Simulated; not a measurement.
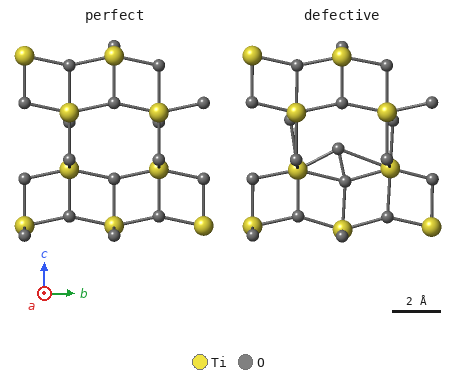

Left: perfect TiO₂. Right: the same region with one point defect, after relaxing the atoms in a supercell of 108 sites. The picture is a ball-and-stick view of the atoms within 5.4 Å of one point, in a slice 5.0 Å thick across the line of sight, seen along the a axis.

These are results of an electronic-structure code, DFT, PBEsol, PAW, plane waves, not measurements. (plane-wave cutoff 420 eV; k-point mesh 1 × 1 × 1; mesh shifted by (0.25, 0.25, 0.25); no spin polarisation) Fermi-Dirac smearing of 0.01 eV. The axes drawn are those of the host's conventional cell.

Question: Which defect is it?

Answer: An extra oxygen atom is put between the host's atoms (an interstitial).

The charge state of the cell is 0.

Question: What does the relaxation do around it?

Answer: The O atom starts at a place that has, in the undisturbed host, about 4 O at 1.90 to 1.91 Å, 2 Ti at 2.11 Å around it and ends with 1 O at 1.41 Å. Of the host's atoms, an oxygen atom moves furthest from its site, by 0.31 Å. The O atom itself moves about 1.00 Å from where it was put, the exact value depending on how a shift of the host is counted.

Time and hardware: the PBEsol relaxation behind this (109 atoms in its input) took 16 s on one NVIDIA GB200 GPU, with 8 threads of Arm Neoverse V2. Launch command: `dft run in.yaml --threads 8 --pin off --max-ram 118750MiB --runs-dir r --events-out ev --progress --plain --backend cuda --devices 0, --max-vram 170GiB`. The machine was shared, and the program was a development build.
